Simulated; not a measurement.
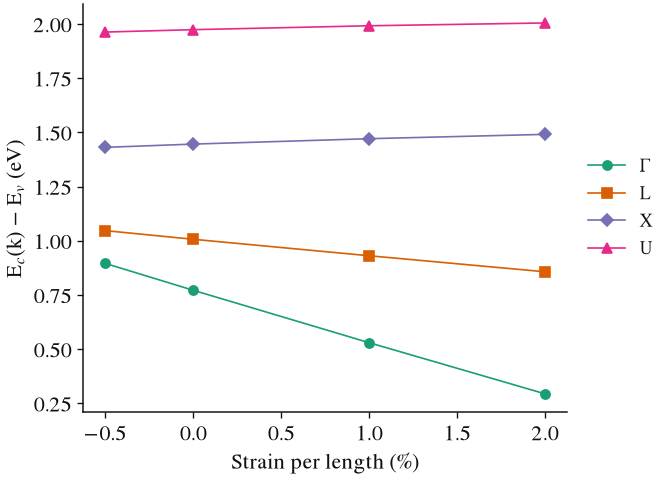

Lowest conduction level at each named k point, counted from the valence-band top at Γ. The names follow the standardised cell of this lattice; in reduced coordinates of the cell that was run, L is (0, 0, 0.5), X is (−0.5, −0.5, 0) and U is (−0.375, −0.375, 0.25).

System: zincblende GaSb, space group F-43m, 2 atoms in the primitive cell, relaxed with r2SCAN; unstrained, cubic a = 6.132 Å. All lengths are scaled by the strain listed; symmetry fixes the atoms. Points keep the names and reduced coordinates of the unstrained primitive cell. Computed with an electronic-structure code: HSE06, built-in PAW set, no spin polarisation, no spin-orbit coupling, 6×6×6 k mesh, 420 eV cutoff.

How does each level move from −0.5 % to +2 %?

Γ falls by 0.61 eV, L falls by 0.19 eV, X rises by 0.06 eV and U rises by 0.04 eV.

Which of these conduction levels is lowest, and does that change?

The lowest is the one at Γ, over the whole range, so among these points the gap stays direct.

How fast do the levels move with strain?

Straight lines through the points have slopes of −241 at Γ, −76 at L, +24 at X and +17 at U (meV for each 1 % of strain).

The values:
| strain | Γ (eV) | L (eV) | X (eV) | U (eV) |
| --- | --- | --- | --- | --- |
| −0.5 % | 0.90 | 1.05 | 1.43 | 1.96 |
| 0 % | 0.77 | 1.01 | 1.45 | 1.97 |
| +1 % | 0.53 | 0.93 | 1.47 | 1.99 |
| +2 % | 0.29 | 0.86 | 1.49 | 2.00 |

Spin-orbit coupling is left out, which matters for Sb. The PAW data sets were made with another functional.

Time and hardware: 4 timed runs behind this (HSE06 single point; inputs of 2 atoms) took 35 to 53 s of wall time each, on 2 to 4 threads of AMD EPYC 7R13 (Zen 3) or Arm Neoverse V2, plus one NVIDIA H100 GPU for 3 of the runs. The hosts were shared, so the times are rough. The program was a development build.
